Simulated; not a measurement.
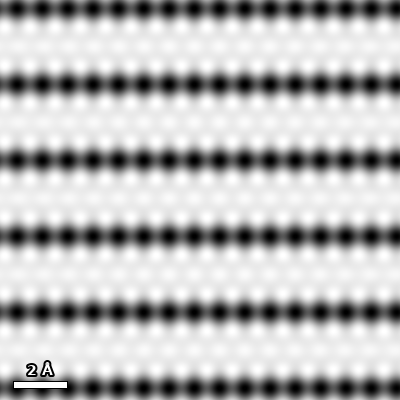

Phase-contrast TEM-like image of Y (Im-3m, No. 229) along [221]. Simulated in the weak-phase-object approximation with neutral-atom potentials: 300 kV, Cs = 40 µm, defocus −106 Å (negative is underfocus), defocus spread 15 Å, aperture 1.15 1/Å. Structure: the input geometry of an electronic-structure calculation (not necessarily at equilibrium); the starting structure was generated, so it need not be a known form of this composition.

What point resolution do these settings give, and which lattice spacings pass?

Answer. About 0.9 Å (0.66 |Cs|^(1/4) λ^(3/4) with λ = 0.0197 Å). The spacings that carry visible contrast are {110} at 2.88 Å, {220} at 1.44 Å, {411} at 0.96 Å, {330} at 0.96 Å, {420} at 0.91 Å.

Do the atom columns appear dark or bright, and why?

Answer. Dark. With positive Cs and underfocus sin χ is negative over the pass band, so the strongest columns (Y) come out darker than the background.

Time and hardware: the r2SCAN single point behind this took 8.3 s on 2 threads (processor not recorded). The program was a development build.
